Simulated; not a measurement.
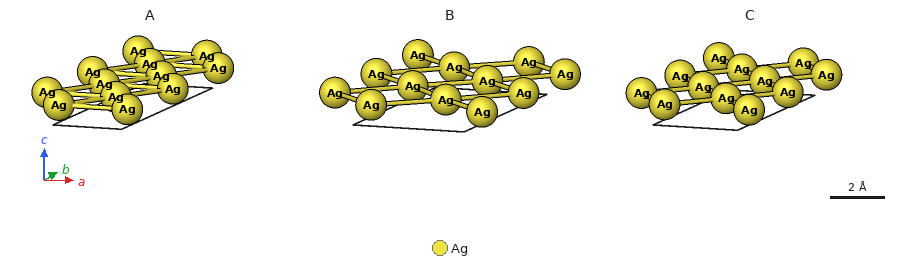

3 geometries from one relaxation of a free-standing layer of Ag (a generated structure, set up in Pmma) (coarse preliminary run), in shuffled order. Style: ball-and-stick. Shown: the 1 × 2 repeat of the cell, outlined in the plane, without the vacuum, slightly off an axis.

Level of theory: DFT PBE, scalar-relativistic, plane waves, PAW. (plane-wave cutoff 420 eV; k-point mesh 4 × 4 × 1; occupations gaussian; smearing width 0.1 eV; no spin polarisation; cell and atoms relaxed; force threshold 0.04 eV/Å; at most 70 steps)

**Put them in the order of the run, from the start to the converged end.**

B, C, A. They are steps 0, 5, 12, at +730 meV per atom, +284 meV per atom relative to the last. Over 10 accepted moves (12 points after the start) the energy falls by 730 meV per atom. Largest force component: 0.17 eV/Å at the start, 0.0012 eV/Å at the end. The line search rejected the trial step at point 7 of the run, counted from 0. At 1 point the geometry stayed and the basis and grid were re-selected for the new cell (energy shift of 0.9 meV per atom at most each time). The largest moves relative to the cell and the layer's centre, 0.085 Å, are those of Ag atoms. In the plane the drawn cell goes a 4.446 → 2.746 Å (−38.2 %), b 8.917 → 9.777 Å (+9.6 %). Near-neighbour distances that change, for instance: Ag–Ag 4.446 → 2.746 Å, Ag–Ag 3.260 → 2.804 Å, Ag–Ag 3.041 → 2.803 Å. Bond angles that change, for instance: Ag–Ag–Ag 94.0° → 58.7°, Ag–Ag–Ag 90.0° → 121.4°, Ag–Ag–Ag 86.0° → 58.6°. The program noted that it reset the height of the cell.

The PBE cell relaxation behind this (2 atoms in its input) took 67 s of wall time on one thread of Intel Xeon Platinum 8488C (Sapphire Rapids), with a peak memory of 0.6 GiB. Launch command: `dft run input.yaml --threads 1 --pin off --max-ram 2048MiB --backend cpu --events-out ev --progress --plain --runs-dir out`. The host was shared with other jobs. The program was a development build.
